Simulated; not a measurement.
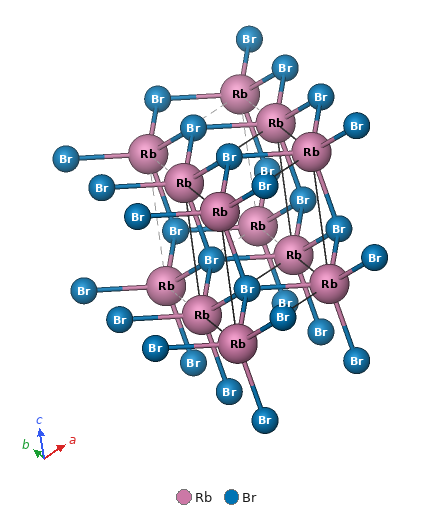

Structure drawing (ball-and-stick), viewed slightly off an axis. The drawing covers 1×2×1 cells, and the solid lines enclose one simulation cell. Neighbours across the faces are drawn wherever a bond reaches them.

The program read this input:
```yaml
crystal:
  lattice:
    - [0.0, 3.8694966421, 3.8694966421]
    - [3.8694966421, 0.0, 3.8694966421]
    - [3.8694966421, 3.8694966421, 0.0]
  atoms:
    - { symbol: Rb, position: [0.0, 0.0, 0.0] }
    - { symbol: Br, position: [0.25, 0.25, 0.25] }
kpoints:
  mp_grid: { grid: [4, 4, 4] }
hamiltonian:
  xc: pbe
scf:
  occupations: { method: fixed }
gw:
  n_empty_bands: 635
  ecut_chi: 180
  qp_bands: [v2, c2]
  qp_kpoints: band_edges
  screening: { model: godby_needs }
```

All computed values are from the program, G0W0 on PBE, plane waves, PAW. Settings: plane waves up to 420 eV, k-point mesh 4×4×4, no spin polarisation.

> Is the electronic structure metallic or gapped?

An insulator with a GW gap of 6.90 eV on the k-mesh; by the Kohn–Sham levels that the GW step starts from, with a gap of 4.07 eV, indirect; the smallest direct gap is 4.16 eV.

The starting point was a structure type filled with these elements by a generator (whether the compound takes this form wasn't checked). Earlier steps of the study may have refined or changed the cell and positions. An electronic-structure calculation with the program was run on it.

Run time: the run behind this (2 atoms in its input) took 26 s (wall time) on one NVIDIA H100 GPU, with 2 threads of AMD EPYC 7R13 (Zen 3). The host was shared, so the time is rough. The program was a development build.
